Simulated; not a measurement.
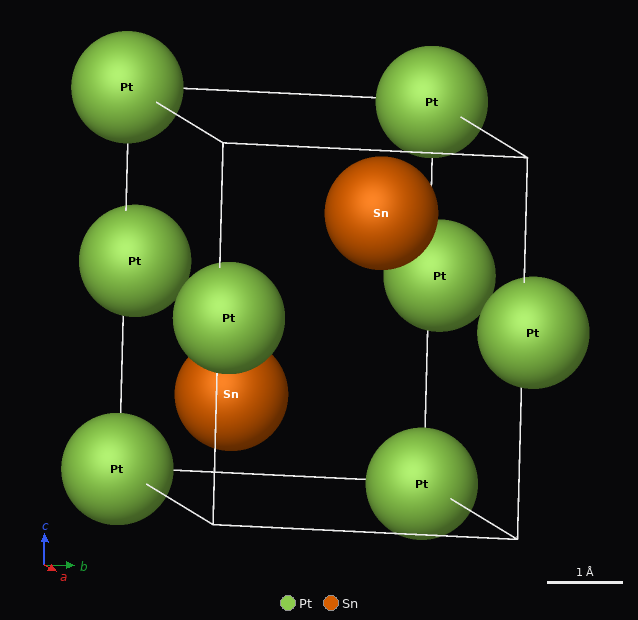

This spheres-only model is shown slightly off an axis. The frame is the cell (the run's own, in a reduced setting); atoms at its boundary are shown with their periodic copies.

```yaml
crystal:
  lattice:
    - [2.08759, 3.56009, 0.16802]
    - [-2.14139, 3.59115, 0.06106]
    - [0.14189, 0.17544, 5.34707]
  atoms:
    - { symbol: Pt, position: [0.13509, 0.95182, 0.01442] }
    - { symbol: Pt, position: [0.95943, 0.04710, 0.53697] }
    - { symbol: Sn, position: [0.46983, 0.21485, 0.27061] }
    - { symbol: Sn, position: [0.66506, 0.63050, 0.78991] }
```

The numbers come from DFT, PAW plane waves, PBE, spin-orbit, using an energy cutoff of 420 eV, k-points about 0.35 Å⁻¹ apart, Methfessel-Paxton smearing of 0.19 eV, no moments seeded, so the run stays non-magnetic, spinor wavefunctions. The pressure of the cell is 23 GPa.

How are the electrons shared out in a Bader analysis?

Answer. Sn +0.86 to +0.96 e; Pt -0.94 to -0.88 e.

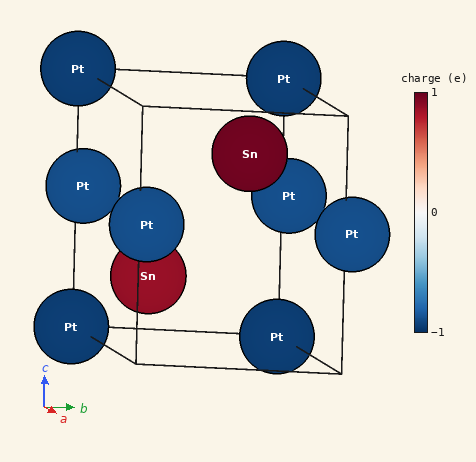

The atoms coloured by those charges.

Note that this is a generated cell, made by putting these elements into a known structure type (the compound may or may not exist in this form), with the atoms shaken, and that it hasn't been relaxed. It went into a calculation with the program.

At this level of theory the cell isn't at rest (compressed, at 23 GPa and force components up to 5.6 eV/Å), so its distances can differ from those at equilibrium, the more so the softer the solid.

Time and hardware: the run behind this (4 atoms in its input) needed 64 s (wall time) on 2 threads (processor not recorded). The program was a development build.
